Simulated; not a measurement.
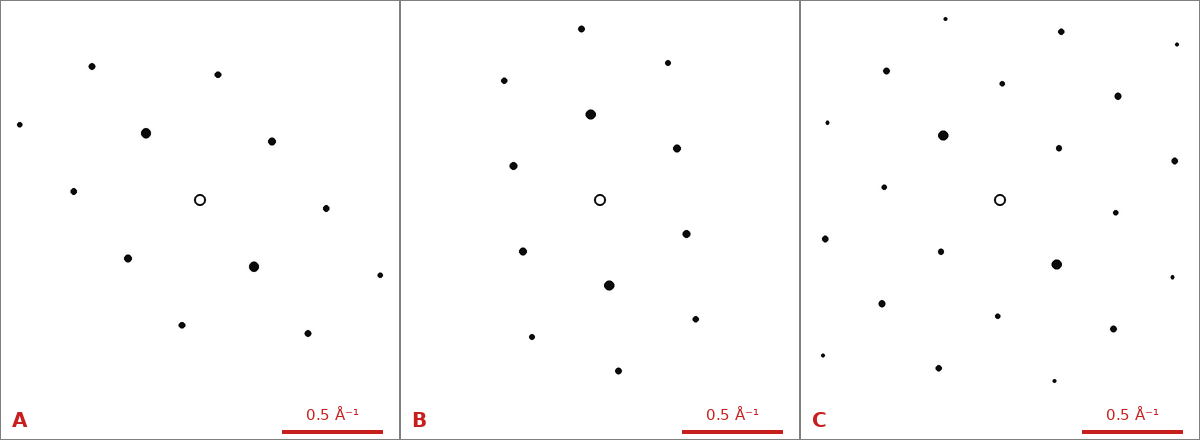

Simulated selected-area electron diffraction patterns (120 kV, kinematic approximation, thin crystal, B = 0.5 Å² for all atoms).

All three come from Mo, space group P6/mmm (No. 191), a = 4.655 Å, c = 2.548 Å (hexagonal axes). Structure: the geometry relaxed with DFT, r2SCAN, plane waves (500 eV) with PAW, scalar-relativistic; the starting structure was generated, so it need not be a known form of this composition.

Assign the zone axes [210], [211], [212] to A, B and C.

A is [212]: rectangular net of -1 2 0 at d = 2.33 Å and -1 0 1 at d = 2.15 Å, at 90.0°. B is [211]: centred rectangular net of -1 2 0 at d = 2.33 Å and -1 1 1 at d = 2.15 Å, at 62.4°. C is [210]: rectangular net of 0 0 1 at d = 2.55 Å and 1 -2 0 at d = 2.33 Å, at 90.0°.

Cost: the r2SCAN relaxation behind this (3 atoms in its input) took 67 s of wall time on one thread of Intel Xeon Platinum 8259CL (Skylake/Cascade Lake). The host was shared with other jobs. The program was a development build.
